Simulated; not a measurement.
```
Cd S
1.0
     3.73822    0.00000    0.00000
     0.00000    3.73822    0.00000
     0.00000    0.00000   13.42893
Cd S
4 4
Cartesian
  1.8691 1.8691 4.5390
  0.0000 0.0000 11.2534
  0.0000 0.0000 2.1755
  1.8691 1.8691 8.8900
  1.8691 1.8691 1.8685
  0.0000 0.0000 8.5830
  0.0000 0.0000 4.8460
  1.8691 1.8691 11.5604
```

Space group I4/mmm; a cell that goes back to a database of computed crystals (as listed there, or changed since), not necessarily the ambient phase; started from the HgF-139 prototype, which need not be the ambient phase.

Method: DFT, r2SCAN+rVV10, plane waves, PAW.

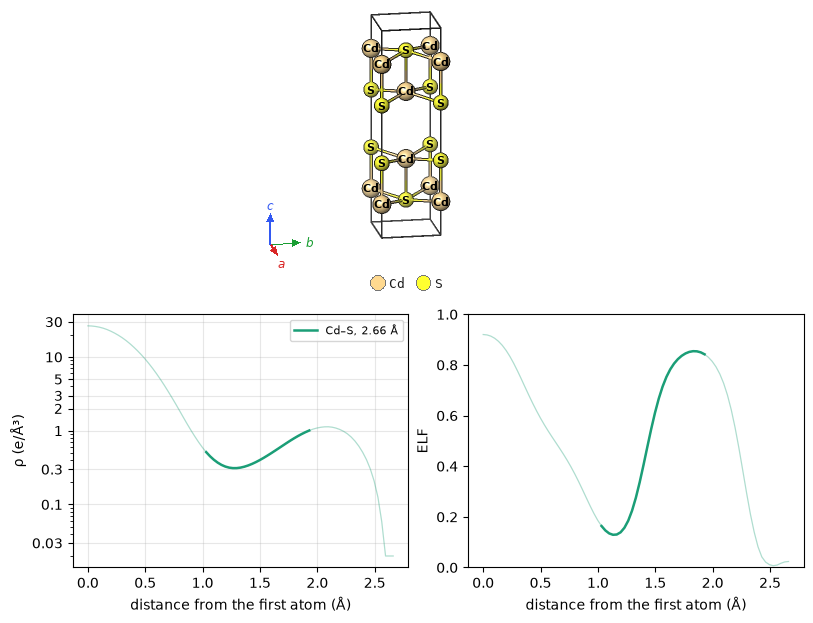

CdS. Valence electron density and ELF along straight lines between neighbouring atoms. Thin, pale parts lie inside the atomic spheres. The structure is drawn too.

In a PAW calculation such maps are meaningful between the atoms, not at the nuclei.

### What can be read from the curves?

Cd–S (2.66 Å): ρ is about 0.32 e/Å³ halfway; the ELF peaks at about 0.85 in the valence shell of S, 0.8 Å from its nucleus, and drops to about 0.15 between the two atoms.

Time and hardware: the r2SCAN+rVV10 relaxation behind this (4 atoms in its input) took 2.7 min (wall time) on 2 threads of Arm Neoverse V2, with a peak memory of 0.94 GiB. Command: `dft run input.yaml --threads 2 --pin off --max-ram 2211MiB --backend cpu --events-out ev --progress --plain --runs-dir out`. The host was shared with other jobs. The program was a development build.
